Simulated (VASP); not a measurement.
System: SnO.

```xyz
4
Lattice="0.0000 -2.5370 -2.5370 0.0000 2.5370 -2.5370 4.9359 0.0000 0.0000" Properties=species:S:1:pos:R:3 pbc="T T T"
Sn    2.4680    0.0000   -2.5370
Sn    0.0000    0.0000    0.0000
O     0.0000    0.0000   -2.5370
O     2.4680    0.0000    0.0000
```

Space group I4/mmm; a generated structure, not necessarily the stable one; changed on purpose from its base cell (uniaxial x strain -2.7%); computed pressure about 3 GPa in this cell.

Theory: Kohn-Sham DFT of a periodic cell, r2SCAN, VASP PAW PBE potentials, recommended in VASP.

> What will maps of the valence pseudo-density and electron localisation function show?

Sn–O (2.47 Å): ρ is about 0.31 e/Å³ halfway; the ELF is about 0.20 at the midpoint; no localised pair shows between them.

> Does the calculation give a band gap?

It is gapped, with a Kohn–Sham gap of 0.95 eV at the computed k-points (the band edges may lie off the mesh, which would make the gap smaller).

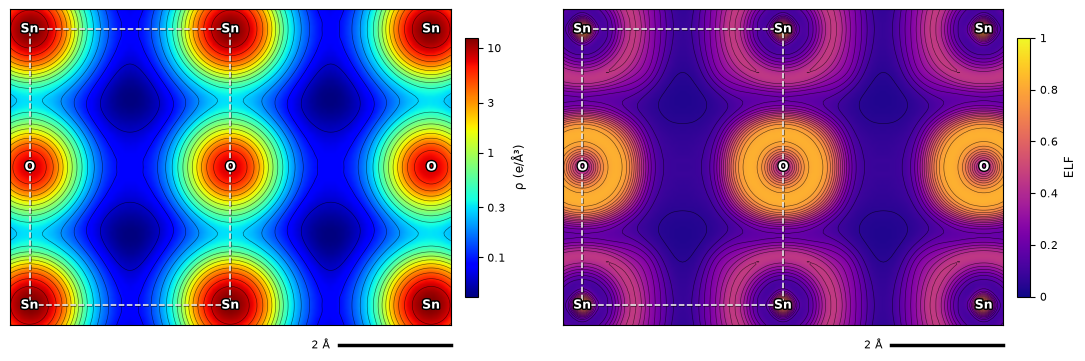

Computed valence pseudo-density and electron localisation function on the (100) plane of the conventional cell, in this order. 

The density is the valence pseudo-density of a PAW calculation; it isn't the true density close to the nuclei.

Run time: the r2SCAN single point behind this (2 atoms in its input) took 83 s (wall time) on one MPI rank of AMD EPYC 9R45 (Zen 5). The command was `mpirun -np 1 vasp_std > vasp.out`. The host was shared with other jobs.
